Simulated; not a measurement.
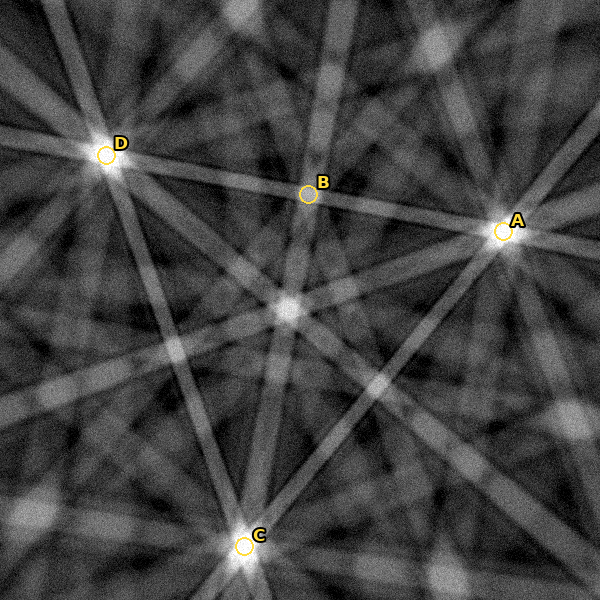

Simulated Kikuchi (electron backscatter) pattern at 10 kV: kinematic bands of width 2θ(Bragg) in gnomonic projection, seen from the camera side; the frame spans ±42° from its centre. Crystal: PaO2, space group Fm-3m (No. 225), a = 5.68 Å. Structure: the input geometry of an electronic-structure calculation (not necessarily at equilibrium).

Pole A is [011] and pole B is [112].

> Index the poles C and D.

C is [110], 60.0° from A and 54.7° from B. D is [101], 60.0° from A and 30.0° from B.

> Which band joins A and B, and how wide is it?

It comes from the planes common to both zones. The strongest order is 1 1 -1 with d = 3.278 Å, so the band is 2θ = 2.1° wide (λ = 0.1220 Å). Other orders of the same planes (2 2 -2) lie on the same centre line with other widths.

Cost: the PBEsol single point behind this (3 atoms in its input) took 3.4 s (wall time) on 4 threads (processor not recorded). The program was a development build.
